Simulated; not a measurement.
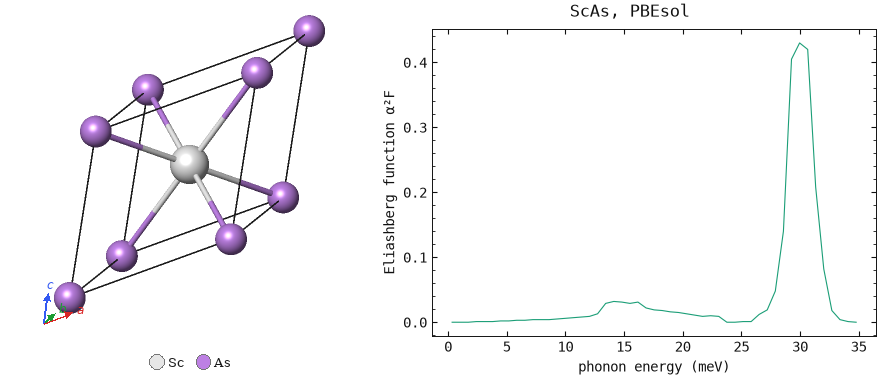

Caption: Eliashberg function α²F against phonon energy for ScAs, space group Fm-3m (No. 225) (cell built by us, not taken from a database). The cell is drawn beside the plot.

The strongest peak lies near 30.0 meV; the spectrum ends near 33.1 meV.

Calculation: plane-wave density functional theory, PAW datasets, Methfessel-Paxton smearing 0.2 eV: Eliashberg function alpha2F from a displaced supercell, averaged over each step of the axis. Level: PBEsol, no spin polarisation.

PAW set soft_2; wave cutoff 420 eV; k mesh 12×12×12; supercell (2, 2, 2); fine mesh 24×24×24.

Structure:
```yaml
crystal:
  lattice:
    - [0.00000, 2.70496, 2.70496]
    - [2.70496, 0.00000, 2.70496]
    - [2.70496, 2.70496, 0.00000]
  atoms:
    - { symbol: Sc, position: [0.50000, 0.50000, 0.50000] }
    - { symbol: As, position: [0.00000, 0.00000, 0.00000] }
```

Note: not converged in the fine mesh; small supercell, couplings not converged in it.

The PBEsol phonon run behind this took 63 s of wall time on 8 threads of Arm Neoverse V1, with a peak memory of 2.5 GiB. Launch command: `dft run input.yaml --threads 8 --pin off --max-ram 15360MiB --backend cpu --events-out ev --progress --plain --runs-dir out`. The host was shared with other jobs. The program was a development build.
